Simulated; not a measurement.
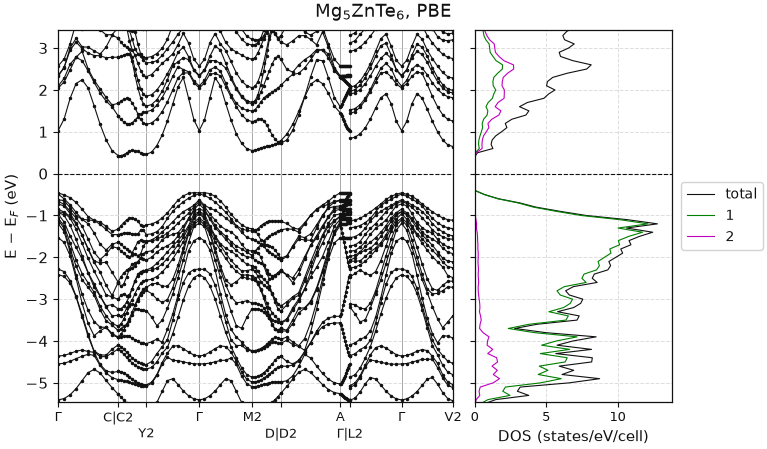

Band structure and density of states. Energies are counted from the Fermi level. The partial curves are projected on Löwdin-orthogonalised atomic shells; they sum to less than the total at higher energies, where shells without a projector contribute.

System: Mg$_{5}$ZnTe$_{6}$, space group C2, 12 atoms in the cell.

Method: DFT PBE, scalar-relativistic, plane waves, PAW, no spin polarisation, 8×8×2 k mesh, 420 eV cutoff, Gaussian smearing of 0.02 eV.

### The numbered curves are projections. Which is which? The candidates: Mg, Te.

1 is Te; 2 is Mg.

### Read off the fundamental gap and say whether it is direct.

The material is gapped. The gap along this path is 0.88 eV and indirect, from the valence-band top between Y2 and Γ to the conduction-band bottom between C2 and Y2; the smallest direct gap is 1.49 eV, at Γ.

The structure is an invented one, so it need not be a known or stable phase. Spin-orbit coupling is left out, which matters for Te.

The PBE single point behind this (12 atoms in its input) took 15 min (wall time) on one thread of Arm Neoverse V2, with a peak memory of 2.4 GiB. Command: `dft run input.yaml --threads 1 --pin off --max-ram 2560MiB --backend cpu --events-out ev --progress --plain --runs-dir out`. The host was shared, and the program was a development build.
